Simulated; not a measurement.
**Geometry relaxation of InAs (part 2 of 2)**

InAs (Fm-3m, 2 atoms in the cell); DFT, PBE, PAW with the program's default frozen-core files, scalar-relativistic, no spin polarisation; cutoff 420 eV, 14×14×14 k-mesh, Fermi–Dirac smearing of 0.08 eV. The structure was built on a prototype by a generator; it need not be a known phase. Its volume is 0.70 times that of the source entry. It belongs to a series of runs on one base structure; here: rocksalt relaxed under pressure, PAW files.

Geometry of the input (Å; fractional positions):
```
0.0000  2.5532  2.5532
2.5532  0.0000  2.5532
2.5532  2.5532  0.0000
In 0.0000  0.0000  0.0000
As 0.5000  0.5000  0.5000
```

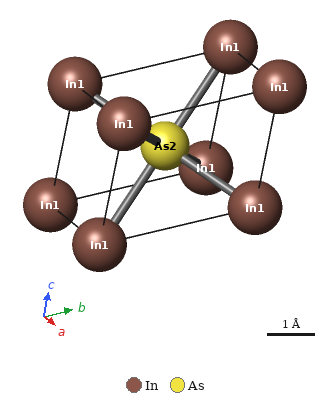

**Figure 1.** The geometry at step 3 of the log (ball-and-stick view of the cell of the calculation, seen slightly off an axis; atoms are numbered from 1 in the order of the input).

```
basis re-selected at this cell: Δ(F+E_penalty+E_count) = -2.763e-5 eV, ΔP = +0.000 GPa vs the last step (what re-selecting the basis moved, of the pressure what is left beyond the Pulay correction that the steps carried, after the strain that the cell walked since its last selection, with what the two solves' SCF thresholds leave and, on support functions, any second-order correction that the steps lacked; it is no measure of the basis error at this ecutwfc). This SCF's stress stands 8.37e-4 GPa from its target on what of the cell is left free (relax.cell.stress_tol is 3.00e-2 GPa) and its largest allowed force component is 3.48e-30 eV/Å (relax.f_tol is 5.00e-3 eV/Å): within both
SCF converged after 4 iterations
Free energy (F): -10452.475085 eV
Harris-Foulkes:  -10452.475085 eV  (|F-HF|=7.28e-12)
Internal energy: -10452.458786 eV  (E = F + TS)
E sigma→0 (E₀):  -10452.466935 eV
Entropy (-TS):   -0.016299 eV (-8.149 meV/atom)
Fermi energy:    16.220488 eV
--- Per-component energies (eV) ---
  E_band       = -99.763908
  E_kinetic    = 359.067798
  E_local      = -2248.561012  (includes V_loc(G=0)·N_el)
  E_nonlocal   = -302.693031
  E_hartree    = 1174.797354
  E_xc         = -300.580876
  E_vxc        = -186.747705  (∫ρ·V_xc dr)
  E_paw        = -5989.860957  (= ΣΔE_a)
  E_vpaw       = -70.424622  (= ΣTr[D̂ρ^β])
  E_aug_tail   = 0.000033  (compensation charges beyond the density's cutoff)
  E_ewald      = -3144.628094
  E_smearing   = -0.016299  (= −TS)
  E_closure    = 0.000000  (closes the sum)
  Σ components = -10452.475085   (vs F -10452.475085, Δ=0.00e0)
--- Forces (eV/Å), atoms counted from 1 ---
  atom   1  In    -0.00000000    -0.00000000    -0.00000000
  atom   2  As    -0.00000000     0.00000000     0.00000000
  max |Σ_I F_I| component: 1.09e-29 eV/Å
--- Stress (GPa, compression-positive) ---
       50.999163      -0.000000       0.000000
       -0.000000      50.999163       0.000000
        0.000000       0.000000      50.999163
  P = ⅓ Tr σ = 50.9992 GPa (509.992 kbar)
--- Band table (eV; the first three rows and the last of 104) ---
  k-point 0: bands = ["-19.3017", "-19.3017", "-19.2793", "-19.2793", "-19.2793", "1.0459", "1.1131", "1.1131", "1.1414", "1.1414", "1.1414", "15.7206", "15.7206", "15.7206", "18.6771", "23.7595", "23.7595", "23.7595"]
  k-point 1: bands = ["-19.3015", "-19.3015", "-19.2793", "-19.2791", "-19.2791", "1.1049", "1.1049", "1.1185", "1.1483", "1.1483", "1.1506", "14.9619", "15.7422", "15.7422", "19.2701", "22.9836", "23.7620", "23.7620"]
  k-point 2: bands = ["-19.3010", "-19.3010", "-19.2790", "-19.2785", "-19.2785", "1.0783", "1.0783", "1.1203", "1.1712", "1.1712", "1.3927", "13.5124", "15.8086", "15.8086", "19.9750", "22.5869", "23.2401", "23.2401"]
  k-point 103: bands = ["-19.3019", "-19.2975", "-19.2779", "-19.2756", "-19.2717", "0.4035", "1.0665", "1.1314", "1.2146", "1.3872", "6.2780", "10.0926", "10.2368", "10.8470", "19.2185", "22.1928", "22.5269", "24.3702"]
--- Relaxed structure (3 steps of the walk, 2 accepted, 1 SCFs on fresh bases) ---
  F+E_penalty+E_count = -10452.47508473 eV   max|allowed force component| = 3.484e-30 eV/Å   (the final SCF, on the basis selected at the relaxed cell)
  cell:  # Å, volume = 33.3387 Å³
    - [-5.095372032895591e-34, 2.5545009846239117, 2.5545009846239117]
    - [2.5545009846239117, -7.643058049343386e-34, 2.5545009846239117]
    - [2.5545009846239117, 2.5545009846239117, 1.528611609868677e-34]
  atoms:
    - { symbol: In, position: [6.923056047038e-49, -6.923056047038e-49, -8.263002378722775e-49] }
    - { symbol: As, position: [0.49999999999999994, 0.49999999999999994, 0.49999999999999994] }
```

File rho_z.tsv:
```
# z_ang	rho[e/angstrom^3]
# format = dft-planar-average/11
# lattice	-0.000000000	2.554500985	2.554500985
# lattice	2.554500985	-0.000000000	2.554500985
# lattice	2.554500985	2.554500985	0.000000000
# sites	2
# site	49	-0.000000000	-0.000000000	-0.000000000
# site	33	2.554500985	2.554500985	2.554500985
0.000000	1.092713e0
0.144504	1.047726e0
0.289009	9.282710e-1
0.433513	7.720934e-1
0.578018	6.203279e-1
0.722522	5.033444e-1
0.867026	4.389014e-1
1.011531	4.401257e-1
1.156035	5.262866e-1
1.300540	7.210983e-1
1.445044	1.021449e0
1.589548	1.353652e0
1.734053	1.578688e0
1.878557	1.578688e0
2.023062	1.353652e0
2.167566	1.021449e0
2.312070	7.210983e-1
2.456575	5.262866e-1
2.601079	4.401257e-1
2.745584	4.389014e-1
2.890088	5.033444e-1
3.034592	6.203279e-1
3.179097	7.720934e-1
3.323601	9.282710e-1
3.468106	1.047726e0
```

File v_z.tsv:
```
# z_ang	v_es[eV]	v_tot[eV]
# format = dft-planar-average/11
# xc	pbe
# density_cutoff_ev	1680
# datasets	In=:simpson_from_first_knot:soft	As=:simpson_from_first_knot:soft
# lattice	-0.000000000	2.554500985	2.554500985
# lattice	2.554500985	-0.000000000	2.554500985
# lattice	2.554500985	2.554500985	0.000000000
# sites	2
# site	49	-0.000000000	-0.000000000	-0.000000000
# site	33	2.554500985	2.554500985	2.554500985
0.000000	5.856840e0	-6.958887e0
0.144504	5.975813e0	-6.790086e0
0.289009	6.333231e0	-6.286533e0
0.433513	6.916770e0	-5.467998e0
0.578018	7.600773e0	-4.484176e0
0.722522	8.222487e0	-3.537882e0
0.867026	8.827308e0	-2.637153e0
1.011531	9.564627e0	-1.720143e0
1.156035	1.044912e1	-8.256371e-1
1.300540	1.134621e1	-3.278912e-2
1.445044	1.217461e1	6.659024e-1
1.589548	1.285395e1	1.240139e0
1.734053	1.323948e1	1.569431e0
1.878557	1.323948e1	1.569431e0
2.023062	1.285395e1	1.240139e0
2.167566	1.217461e1	6.659024e-1
2.312070	1.134621e1	-3.278912e-2
2.456575	1.044912e1	-8.256371e-1
2.601079	9.564627e0	-1.720143e0
2.745584	8.827308e0	-2.637153e0
2.890088	8.222487e0	-3.537882e0
3.034592	7.600773e0	-4.484176e0
3.179097	6.916770e0	-5.467998e0
3.323601	6.333231e0	-6.286533e0
3.468106	5.975813e0	-6.790086e0
```

Trajectory as extended XYZ (Å, eV, eV/Å), 4 frames, from step=1 to step=4:
```
2
Lattice="0.0000 2.5532 2.5532 2.5532 0.0000 2.5532 2.5532 2.5532 0.0000" Properties=species:S:1:pos:R:3:forces:R:3 step=1 energy=-10452.45870 pressure_GPa=51.41
In    0.0000    0.0000    0.0000    0.0000   0.0000   0.0000
As    2.5532    2.5532    2.5532    0.0000   0.0000   0.0000
2
Lattice="0.0000 2.5563 2.5563 2.5563 0.0000 2.5563 2.5563 2.5563 0.0000" Properties=species:S:1:pos:R:3:forces:R:3 step=2 energy=-10452.49683 pressure_GPa=50.46 accepted=F
In    0.0000    0.0000    0.0000    0.0000   0.0000   0.0000
As    2.5563    2.5563    2.5563    0.0000   0.0000   0.0000
2
Lattice="0.0000 2.5545 2.5545 2.5545 0.0000 2.5545 2.5545 2.5545 0.0000" Properties=species:S:1:pos:R:3:forces:R:3 step=3 energy=-10452.47506 pressure_GPa=51.00
In    0.0000    0.0000    0.0000    0.0000   0.0000   0.0000
As    2.5545    2.5545    2.5545    0.0000   0.0000   0.0000
2
Lattice="0.0000 2.5545 2.5545 2.5545 0.0000 2.5545 2.5545 2.5545 0.0000" Properties=species:S:1:pos:R:3:forces:R:3 step=4 energy=-10452.47509 pressure_GPa=51.00
In    0.0000    0.0000    0.0000    0.0000   0.0000   0.0000
As    2.5545    2.5545    2.5545    0.0000   0.0000   0.0000
```

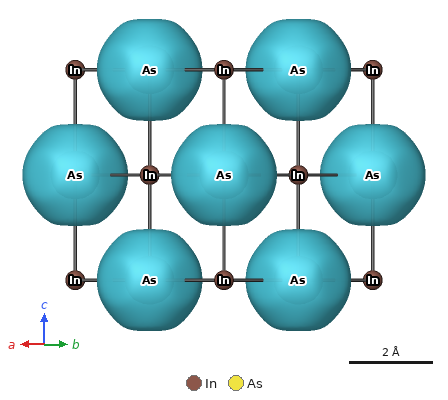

**Figure 2.** Isosurface of the electron localisation function at 0.5 (cyan), seen along [110]. Core shells and regions of very low density are left out. Sticks mark near contacts. The outline is the cell set on symmetry axes. Values along some short contacts: In–As (2.55 Å): the ELF is about 0.45 at the midpoint. The fields are those of the smooth PAW valence density.

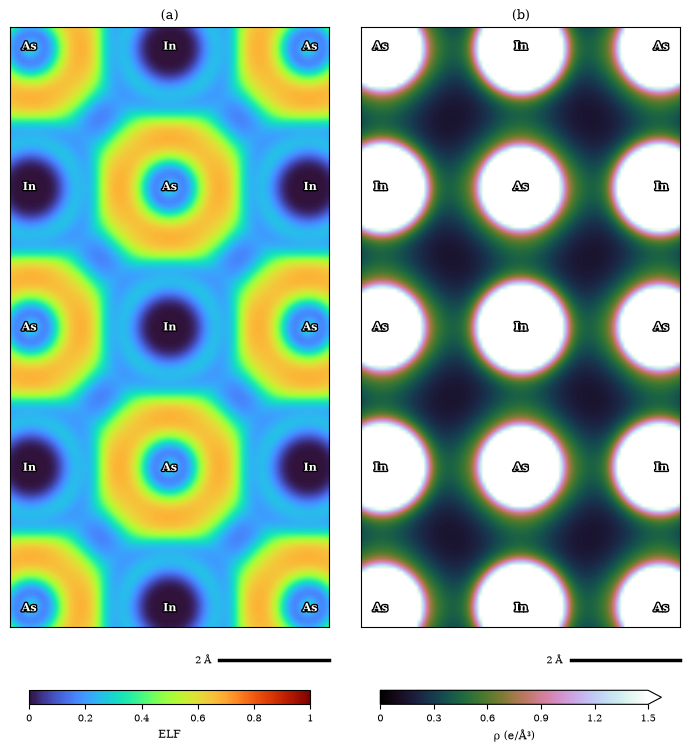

**Figure 3.** (a) ELF; (b) valence electron density on the (001) plane of the conventional cell. The section cuts through In and As sites. In–As (2.55 Å): ρ is about 0.44 e/Å³ halfway; the ELF is about 0.45 at the midpoint. Away from the nuclei the density in this plane falls to 0.14 e/Å³ at its lowest.

Results in brief:

- outcome: converged
- space group (tolerance 0.01 Å): Fm-3m (225)
- electrons treated: 28
- free energy: −10452.4751 eV
- Fermi energy: 16.220 eV
- pressure: 51.00 GPa
- final volume: 33.34 Å³
- largest force (length of the vector) at the end: under 0.001 eV/Å
- final cell: a = 3.613 Å, b = 3.613 Å, c = 3.613 Å, α = 60.00°, β = 60.00°, γ = 60.00°
- hardware: 1 thread of Intel Xeon (Granite Rapids), 64 GiB of memory available, shared host
- wall time: 9.1 s
- peak memory: 0.43 GiB

The cell was relaxed to the target pressure of the input; what is minimised is then the enthalpy E + pV.
